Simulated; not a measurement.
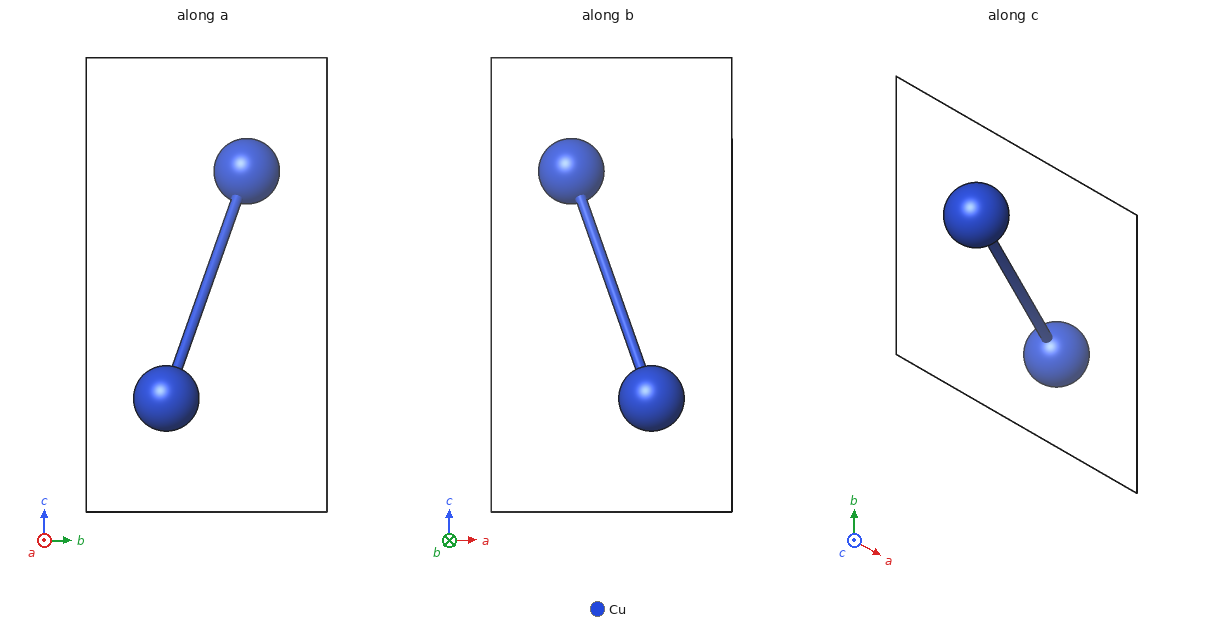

Ball-and-stick representation of a periodic structure, projected along the a axis, along the b axis and along the c axis. The unit cell is drawn as a box.

Lattice parameters: a = 2.6239 Å, b = 2.6243 Å, c = 4.2878 Å, α = 90.002°, β = 89.996°, γ = 119.995°.

### Give the structure in the form of a CIF in P1 with every atom of the cell.

```cif
data_structure
_symmetry_space_group_name_H-M 'P 1'
_symmetry_Int_Tables_number 1
_cell_length_a 2.6239
_cell_length_b 2.6243
_cell_length_c 4.2878
_cell_angle_alpha 90.002
_cell_angle_beta 89.996
_cell_angle_gamma 119.995
_cell_volume 25.57
loop_
_atom_site_label
_atom_site_type_symbol
_atom_site_fract_x
_atom_site_fract_y
_atom_site_fract_z
_atom_site_occupancy
Cu1 Cu 0.3329 0.6671 0.7500 1
Cu2 Cu 0.6659 0.3329 0.2500 1
```

The model was built from a structure type filled with this element by a generator (whether the element takes this form wasn't checked). Earlier steps of the study may have refined or changed the cell and positions. A calculation with the program used it as input.

At this level of theory the cell isn't at rest (stretched, at -5 GPa), so its distances can differ from those at equilibrium, the more so the softer the solid.

Time and hardware: the revPBE equation of state behind this (2 atoms in its input) took 13 s on 2 threads (processor not recorded). The program was a development build.
